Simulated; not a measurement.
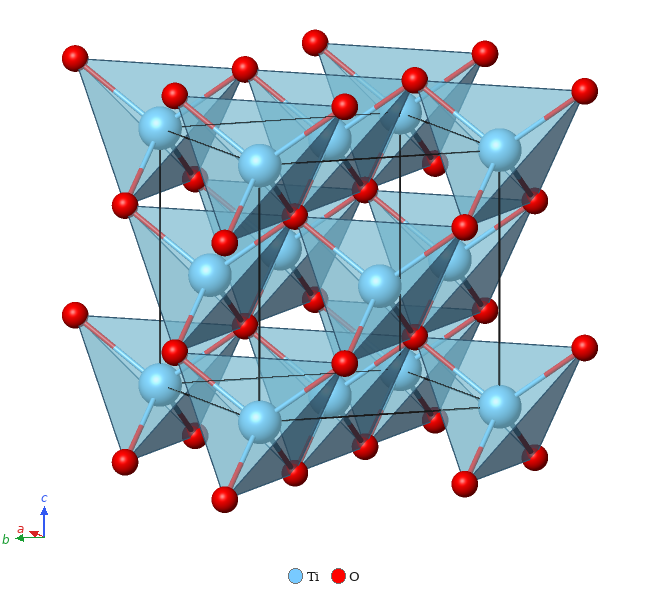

Structure drawing (polyhedral), viewed from a general direction. The wireframe shows the conventional unit cell. Some atoms of the next cells are drawn as well.

TiO, space group F-43m (No. 216), a = 4.92 Å, b = 4.92 Å, c = 4.92 Å, α = 90.00°, β = 90.00°, γ = 90.00°.

The calculation used DFT, PAW plane waves, PBE, with plane waves up to 420 eV, k-points about 0.36 Å⁻¹ apart, Fermi-Dirac smearing of 0.1 eV, collinear spins. The state is ferromagnetic, in a cell of 4 atoms.

Question: What is the band gap, if any?

Answer: No gap: in this calculation bands cross the Fermi level.

Question: What pressure does the calculation give for this cell?

Answer: The computed pressure is -19.9 GPa (stretched: it would shrink).

This is a generated cell, made by putting these elements into a known structure type (the compound may or may not exist in this form), not relaxed. It went into a calculation with the program.

At this level of theory the cell isn't at rest (stretched, at -20 GPa), so its distances can differ from those at equilibrium, the more so the softer the solid, and its magnetic state may change on relaxation.

Timing: the run behind this (4 atoms in its input) took 29 s of wall time on one thread (processor not recorded). The program was a development build.
